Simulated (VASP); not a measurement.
## ZnS: geometry relaxation (part 1 of 3)

- system: ZnS (Fm-3m, 2 atoms in the cell)
- method: Kohn-Sham DFT of a periodic cell, PBE, VASP PAW PBE potentials, recommended, no spin polarisation (VASP 6.6.1)

The structure was built on a prototype by a generator; it need not be a known phase.

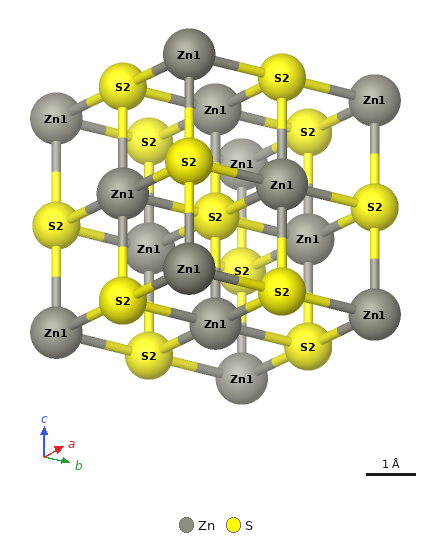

**Figure 1.** The input geometry (ball-and-stick view of the cell 4 times as large as that of the calculation, set on its symmetry axes, seen at an oblique angle; atoms are numbered from 1 in the order of the input). Near neighbours in the crystal (not all of them lie inside the picture): Zn has 6 S at 2.34 Å; S has 6 Zn at 2.34 Å.

INCAR
```
ALGO = Normal
EDIFF = 1E-7
EDIFFG = -0.005
ENCUT = 600
GGA = PE
IBRION = 2
ISIF = 3
ISMEAR = -1
LASPH = True
LCHARG = False
LREAL = False
LWAVE = False
NELM = 100
NSW = 80
PREC = Accurate
SIGMA = 0.02
```

KPOINTS
```
k-points
0
Gamma
  8 8 8
```

POSCAR
```
ZnS
1.0
    0.0000000000      2.3393410000      2.3393410000
    2.3393410000      0.0000000000      2.3393410000
    2.3393410000      2.3393410000      0.0000000000
Zn S
1 1
Direct
    0.0000000000      0.0000000000      0.0000000000
    0.5000000000      0.5000000000      0.5000000000
```

Hardware: 1 thread of Intel Xeon @ 2.50GHz (Skylake/Cascade Lake), 128 GiB of memory available, shared host.

Launch command:
```bash
cat potpaw_PBE.64/Zn/POTCAR potpaw_PBE.64/S/POTCAR > POTCAR
mpirun -np 1 vasp_std > vasp.out
```

OSZICAR
```
N       E                     dE             d eps       ncg     rms          rms(c)
DAV:   1     0.922266515469E+02    0.92227E+02   -0.10411E+04   770   0.212E+03
DAV:   2    -0.313097025479E+00   -0.92540E+02   -0.87172E+02   830   0.317E+02
DAV:   3    -0.586148592616E+01   -0.55484E+01   -0.54085E+01   939   0.756E+01
DAV:   4    -0.592191649375E+01   -0.60431E-01   -0.60407E-01   839   0.778E+00
DAV:   5    -0.592256737078E+01   -0.65088E-03   -0.65086E-03   934   0.862E-01    0.120E+01
DAV:   6    -0.547647073914E+01    0.44610E+00   -0.10289E+00  1069   0.401E+01    0.893E+00
DAV:   7    -0.544426802460E+01    0.32203E-01   -0.35010E-01   854   0.681E+00    0.376E+00
DAV:   8    -0.544279285861E+01    0.14752E-02   -0.63791E-03  1065   0.191E+00    0.874E-01
DAV:   9    -0.544212993555E+01    0.66292E-03   -0.22078E-03   849   0.478E-01    0.123E-01
DAV:  10    -0.544212819703E+01    0.17385E-05   -0.13028E-04   934   0.142E-01    0.105E-01
DAV:  11    -0.544215861769E+01   -0.30421E-04   -0.27952E-05  1130   0.123E-01    0.538E-02
DAV:  12    -0.544214138665E+01    0.17231E-04   -0.49627E-05  1107   0.150E-01    0.365E-02
DAV:  13    -0.544214185982E+01   -0.47316E-06   -0.47877E-06   834   0.206E-02    0.222E-02
DAV:  14    -0.544214189401E+01   -0.34193E-07   -0.28167E-08   542   0.524E-03
   1 F= -.54421419E+01 E0= -.54417845E+01  d E =-.544214E+01
       N       E                     dE             d eps       ncg     rms          rms(c)
DAV:   1    -0.325926659701E+02   -0.27151E+02   -0.53571E+02   839   0.674E+02    0.374E+01
DAV:   2    -0.119910938331E+02    0.20602E+02   -0.45545E+01   839   0.946E+01    0.178E+01
DAV:   3    -0.676797296522E+01    0.52231E+01   -0.10137E+01   904   0.687E+01    0.965E+00
DAV:   4    -0.611927307179E+01    0.64870E+00   -0.99117E-01   789   0.133E+01    0.324E+00
DAV:   5    -0.597267824698E+01    0.14659E+00   -0.15053E-01   874   0.105E+01    0.527E-01
DAV:   6    -0.597115379987E+01    0.15244E-02   -0.31958E-02   904   0.403E+00    0.218E-01
DAV:   7    -0.597136340528E+01   -0.20961E-03   -0.25065E-03   874   0.769E-01    0.551E-02
DAV:   8    -0.597137720409E+01   -0.13799E-04   -0.29621E-04   819   0.184E-01    0.118E-02
DAV:   9    -0.597137736324E+01   -0.15915E-06   -0.77985E-06   912   0.656E-02    0.385E-03
DAV:  10    -0.597137772156E+01   -0.35832E-06   -0.27551E-06   799   0.196E-02    0.210E-03
DAV:  11    -0.597137765145E+01    0.70109E-07   -0.50671E-08   502   0.300E-03
   2 F= -.59713777E+01 E0= -.59710152E+01  d E =-.529236E+00
       N       E                     dE             d eps       ncg     rms          rms(c)
DAV:   1    -0.131598038565E+02   -0.71884E+01   -0.76427E+01   904   0.150E+02    0.232E+01
DAV:   2    -0.774654764721E+01    0.54133E+01   -0.54422E+01   759   0.203E+02    0.868E+00
DAV:   3    -0.632782047612E+01    0.14187E+01   -0.56312E+00   874   0.543E+01    0.314E+00
DAV:   4    -0.625256046347E+01    0.75260E-01   -0.60464E-01   872   0.101E+01    0.229E+00
DAV:   5    -0.621426436636E+01    0.38296E-01   -0.46557E-02   927   0.848E+00    0.639E-01
DAV:   6    -0.621409974275E+01    0.16462E-03   -0.10681E-02  1052   0.132E+00    0.247E-01
DAV:   7    -0.621395784362E+01    0.14190E-03   -0.24659E-03   904   0.132E+00    0.621E-02
DAV:   8    -0.621393836988E+01    0.19474E-04   -0.17181E-04   844   0.216E-01    0.176E-02
DAV:   9    -0.621393561751E+01    0.27524E-05   -0.10889E-05  1106   0.655E-02    0.129E-02
DAV:  10    -0.621393665415E+01   -0.10366E-05   -0.44246E-06  1070   0.422E-02    0.675E-03
DAV:  11    -0.621393655583E+01    0.98320E-07   -0.61253E-07   774   0.106E-02
   3 F= -.62139366E+01 E0= -.62135800E+01  d E =-.771795E+00
       N       E                     dE             d eps       ncg     rms          rms(c)
DAV:   1    -0.621820049496E+01   -0.42638E-02   -0.61393E-02   934   0.565E+00    0.490E-01
DAV:   2    -0.621437390496E+01    0.38266E-02   -0.12623E-02   899   0.329E+00    0.193E-01
DAV:   3    -0.621387893880E+01    0.49497E-03   -0.56416E-04   794   0.212E-01    0.835E-02
DAV:   4    -0.621377908645E+01    0.99852E-04   -0.46305E-05  1050   0.923E-02    0.452E-02
DAV:   5    -0.621375649790E+01    0.22589E-04   -0.13730E-05  1146   0.924E-02    0.553E-03
DAV:   6    -0.621375674941E+01   -0.25152E-06   -0.51533E-06   809   0.307E-02    0.393E-03
DAV:   7    -0.621375712660E+01   -0.37719E-06   -0.40538E-07   649   0.129E-02    0.185E-03
DAV:   8    -0.621375700858E+01    0.11803E-06   -0.10752E-07   377   0.629E-03    0.322E-04
DAV:   9    -0.621375700320E+01    0.53753E-08   -0.64264E-09   377   0.976E-04
   4 F= -.62137570E+01 E0= -.62134004E+01  d E =-.771615E+00
       N       E                     dE             d eps       ncg     rms          rms(c)
DAV:   1    -0.621901266218E+01   -0.52557E-02   -0.69539E-02   929   0.596E+00    0.526E-01
DAV:   2    -0.621461458924E+01    0.43981E-02   -0.14957E-02   899   0.374E+00    0.206E-01
DAV:   3    -0.621406257500E+01    0.55201E-03   -0.64007E-04   794   0.216E-01    0.886E-02
DAV:   4    -0.621395307768E+01    0.10950E-03   -0.52375E-05   955   0.113E-01    0.493E-02
DAV:   5    -0.621393236892E+01    0.20709E-04   -0.19332E-05  1189   0.102E-01    0.604E-03
DAV:   6    -0.621393255356E+01   -0.18465E-06   -0.56243E-06   819   0.328E-02    0.439E-03
DAV:   7    -0.621393227498E+01    0.27859E-06   -0.38019E-07   681   0.115E-02    0.167E-03
DAV:   8    -0.621393233914E+01   -0.64161E-07   -0.83269E-08   377   0.525E-03
   5 F= -.62139323E+01 E0= -.62135757E+01  d E =-.175336E-03
       N       E                     dE             d eps       ncg     rms          rms(c)
DAV:   1    -0.621406954843E+01   -0.13727E-03   -0.17852E-03   934   0.963E-01    0.839E-02
DAV:   2    -0.621395797698E+01    0.11157E-03   -0.37417E-04   899   0.579E-01    0.330E-02
DAV:   3    -0.621394321749E+01    0.14759E-04   -0.16387E-05   789   0.351E-02    0.142E-02
DAV:   4    -0.621393986172E+01    0.33558E-05   -0.13447E-06  1052   0.166E-02    0.781E-03
DAV:   5    -0.621393884163E+01    0.10201E-05   -0.35179E-07   799   0.160E-02    0.807E-04
DAV:   6    -0.621393884824E+01   -0.66084E-08   -0.22103E-07   549   0.621E-03
   6 F= -.62139388E+01 E0= -.62135823E+01  d E =-.181845E-03
```

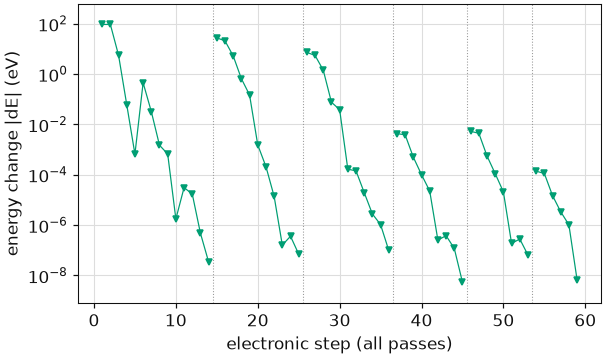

**Figure 2.** Convergence of the self-consistent field: energy change |dE| against the electronic step. Each stretch between dotted lines is the SCF of one geometry step of a relaxation. The 6 ionic steps take 6 to 14 electronic steps each. The density is held fixed in the first few steps, and dE rises again when its update begins.

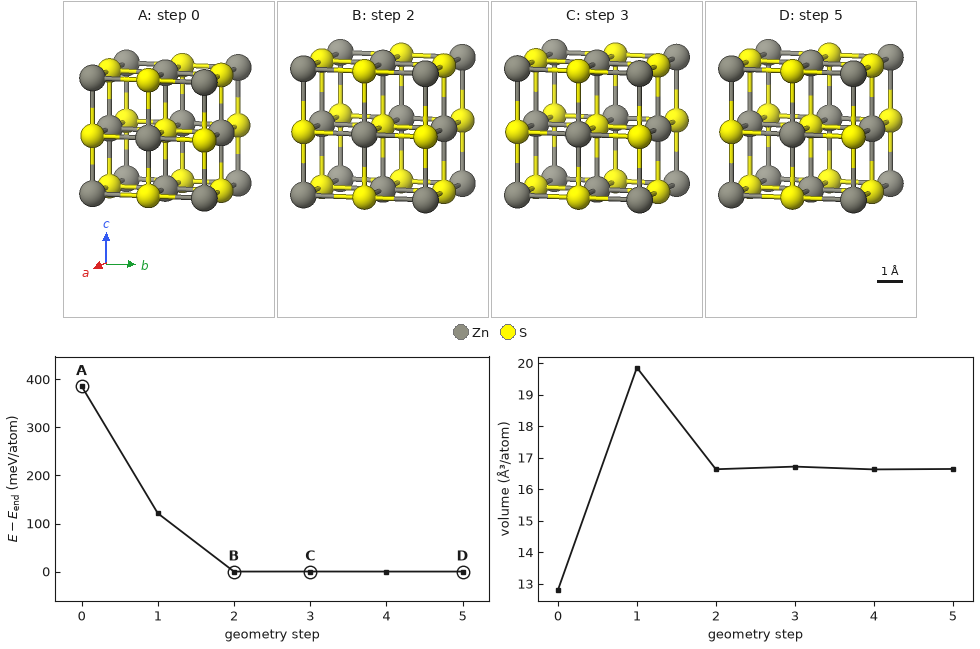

**Figure 3.** Frames of the relaxation (ball-and-stick view of the cell 4 times as large as that of the calculation, set on its symmetry axes, seen slightly off an axis) above the curves, on which the letters mark them (steps are counted from 0).

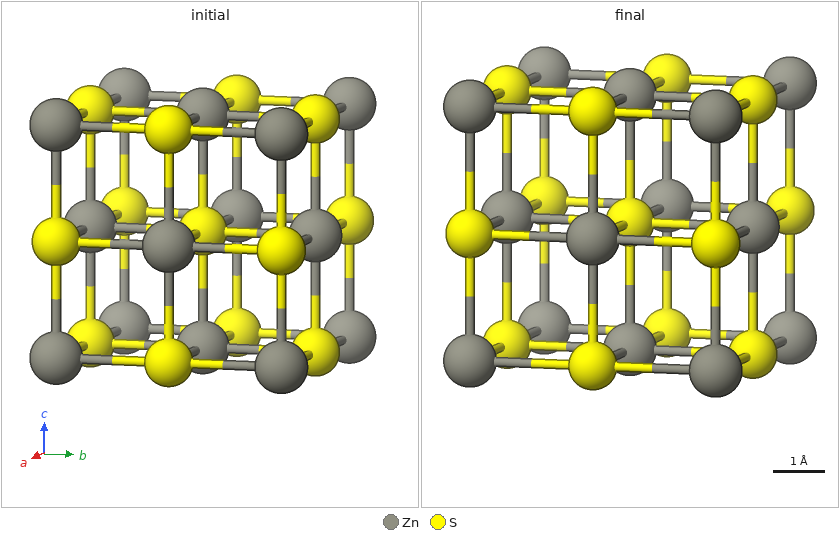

**Figure 4.** Before (left) and after (right) the relaxation, at one scale (ball-and-stick view of the cell 4 times as large as that of the calculation, set on its symmetry axes, seen slightly off an axis). The atoms keep their places relative to the cell (all moves are under 0.005 Å). Cell: a = b = c 4.679 → 5.106 Å (+9.1 %). Volume +30.0 %. Distances before and after: Zn1–S2 2.339 → 2.553 Å. The space group stays Fm-3m (No. 225). After 5 geometry steps the energy has fallen by 386 meV per atom. All forces vanish by symmetry, so only the cell relaxes. (Atoms are counted from 1 in the order of the input.)

Parts of OUTCAR
```
EDIFF = 1E-7
   EDIFFG = -0.005
   ENCUT = 600
   GGA = PE
   IBRION = 2
   ISIF = 3
   ISMEAR = -1
   LASPH = True
   LREAL = False
   NELM = 100
   NSW = 80
   PREC = Accurate

 ion  position               nearest neighbor table
   1  0.000  0.000  0.000-   2 2.34   2 2.34   2 2.34   2 2.34   2 2.34   2 2.34
   2  0.500  0.500  0.500-   1 2.34   1 2.34   1 2.34   1 2.34   1 2.34   1 2.34

  LATTYP: Found a face centered cubic cell.
 ALAT       =     4.6786820000

  Lattice vectors:

 A1 = (   0.0000000000,   2.3393410000,   2.3393410000)
 A2 = (   2.3393410000,   0.0000000000,   2.3393410000)
 A3 = (   2.3393410000,   2.3393410000,   0.0000000000)

Analysis of symmetry for initial positions (statically):
=====================================================================
 Subroutine PRICEL returns:
 Original cell was already a primitive cell.

 Routine SETGRP: Setting up the symmetry group for a
 face centered cubic supercell.

 Subroutine GETGRP returns: Found 48 space group operations
 (whereof 48 operations were pure point group operations)
 out of a pool of 48 trial point group operations.

The static configuration has the point symmetry O_h .

Analysis of symmetry for dynamics (positions and initial velocities):
=====================================================================
 Subroutine PRICEL returns:
 Original cell was already a primitive cell.

 Routine SETGRP: Setting up the symmetry group for a
 face centered cubic supercell.

 Subroutine GETGRP returns: Found 48 space group operations
 (whereof 48 operations were pure point group operations)
 out of a pool of 48 trial point group operations.

The dynamic configuration has the point symmetry O_h .

 Subroutine INISYM returns: Found 48 space group operations
 (whereof 48 operations are pure point group operations),
 and found     1 'primitive' translations

----------------------------------------------------------------------------------------

                                     Primitive cell

  volume of cell :      25.6042

  direct lattice vectors                    reciprocal lattice vectors
     0.000000000  2.339341000  2.339341000    -0.213735407  0.213735407  0.213735407
     2.339341000  0.000000000  2.339341000     0.213735407 -0.213735407  0.213735407
     2.339341000  2.339341000  0.000000000     0.213735407  0.213735407 -0.213735407

  length of vectors
     3.308327769  3.308327769  3.308327769     0.370200584  0.370200584  0.370200584

  position of ions in fractional coordinates (direct lattice)
     0.000000000  0.000000000  0.000000000
     0.500000000  0.500000000  0.500000000

  ion indices of the primitive-cell ions
   primitive index   ion index
                 1           1
                 2           2

----------------------------------------------------------------------------------------

 KPOINTS: k-points

Automatic generation of k-mesh.
 Grid dimensions read from file:
 generate k-points for:    8    8    8

 Generating k-lattice:

  Cartesian coordinates                     Fractional coordinates (reciprocal lattice)
    -0.026716926  0.026716926  0.026716926     0.125000000  0.000000000  0.000000000
     0.026716926 -0.026716926  0.026716926     0.000000000  0.125000000  0.000000000
     0.026716926  0.026716926 -0.026716926     0.000000000  0.000000000  0.125000000

  Length of vectors
     0.046275073  0.046275073  0.046275073

  Shift w.r.t. Gamma in fractional coordinates (k-lattice)
     0.000000000  0.000000000  0.000000000

 Subroutine IBZKPT returns following result:
 ===========================================

 Found     29 irreducible k-points:
```

Run time: the PBE cell relaxation behind this (2 atoms in its input) took 62 s of wall time on one MPI rank of Intel Xeon Platinum 8259CL (Skylake/Cascade Lake). The machine was shared, so the time is rough.
